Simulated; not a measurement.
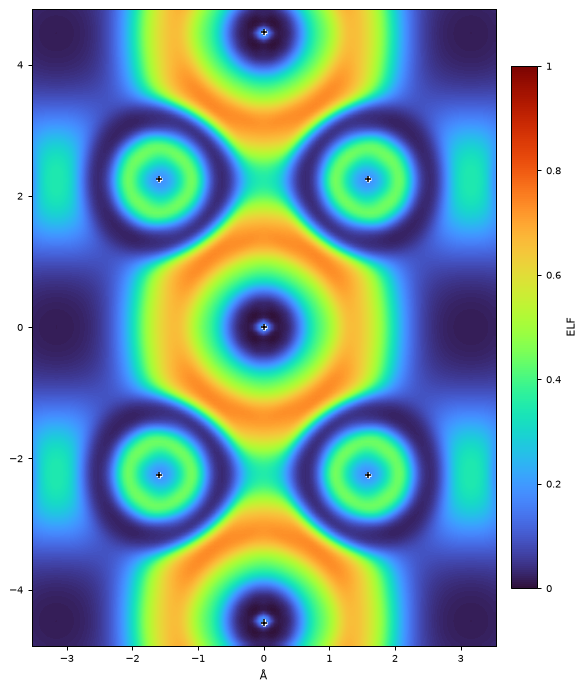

The electron localisation function on a plane through atoms (crosses mark nuclei in the plane).

Theory: DFT, r2SCAN with spin-orbit coupling, plane waves, PAW.

Candidates:
A. Mg₂Ge, a = 6.37 Å, b = 6.37 Å, c = 6.37 Å, α = 90.00°, β = 90.00°, γ = 90.00°. Space group Fm-3m; started from the antifluorite prototype, which need not be the ambient phase.
B. ZrO₂, a = 5.01 Å, b = 5.01 Å, c = 3.35 Å, α = 90.00°, β = 90.00°, γ = 90.00°. Space group P4₂/mnm; started from the rutile prototype, which need not be the ambient phase; changed on purpose from its base cell (hydrostatic strain +3.0%); computed pressure about −16 GPa in this cell.

### Which system is this?

Candidate A: Mg₂Ge on the (011) plane of the conventional cell, which holds Ge and Mg. Mg–Ge (2.76 Å): the ELF peaks at about 0.75 in the valence shell of Ge, 1.3 Å from its nucleus, and is about 0.75 at the midpoint.

Run times: of two timed runs behind this (inputs of 3 to 6 atoms), the shorter needed 17 s of wall time and the longer 32 s, on one NVIDIA H100 GPU, with 2 threads of AMD EPYC 7R13 (Zen 3). The hosts were shared with other jobs. The program was a development build.
